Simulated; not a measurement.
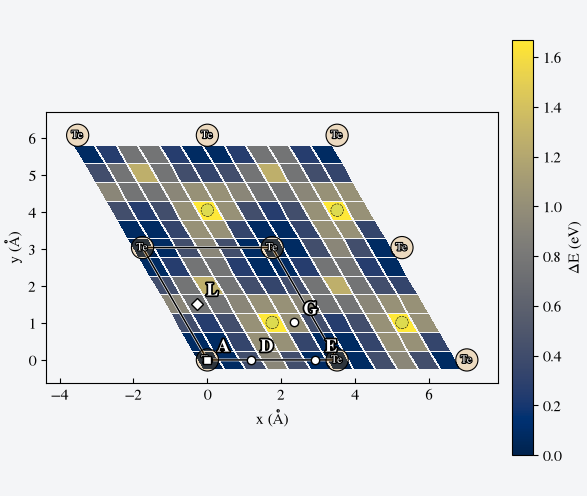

O on a two-dimensional sheet of Te₂W of the 1H type (12 atoms of substrate and one adsorbate in a 2 × 2 cell). O is moved over the surface cell; relaxed at each place: the height of the adsorbate's atoms; substrate rigid; the origin of the map has the adsorbate above Te5. Places are given modulo a cell vector. The map is drawn in real space over the plane of the surface. The scan uses a 6 × 6 grid; 10 points were computed and 26 follow by symmetry. Places are given in fractions of the 1 × 1 surface cell. Energies: eV, counted from the lowest grid point. Energies and slopes of some neighbouring points disagree (a jump in structure or state, or too coarse a mesh). The magnetic moment jumps between some neighbouring points. Theory: DFT PBE+D3(BJ), scalar-relativistic, plane waves, PAW. Settings: cutoff 420 eV, k-mesh 6×6×1, gaussian smearing 0.05 eV, spin-polarised.

The picture shows one coloured cell a grid point, labelled circles for the atoms of the top layer and small ones for the second layer, the outline of one cell of the 2 × 2 shown, lettered points.

Q: Is D the lowest point of the computed grid?

A: No. D lies 0.41 eV above the lowest grid point, which is at the top site over a surface Te atom, (0/6, 0/6) of the cell vectors.

Q: Rank the lettered points by energy, lowest first.

A: A (0.00 eV), E (0.08 eV), D (0.41 eV), L (0.77 eV), G (1.02 eV).

PAW datasets: the set soft_1.

Timing: the run behind this (13 atoms in its input) took 41 min of wall time on 4 threads of Intel Xeon 6975P-C (Granite Rapids). Launch command: `dft run input.yaml --threads 4 --pin off --max-ram 12288MiB --backend cpu --events-out ev --progress --plain --runs-dir out`. The host was shared, and the program was a development build.
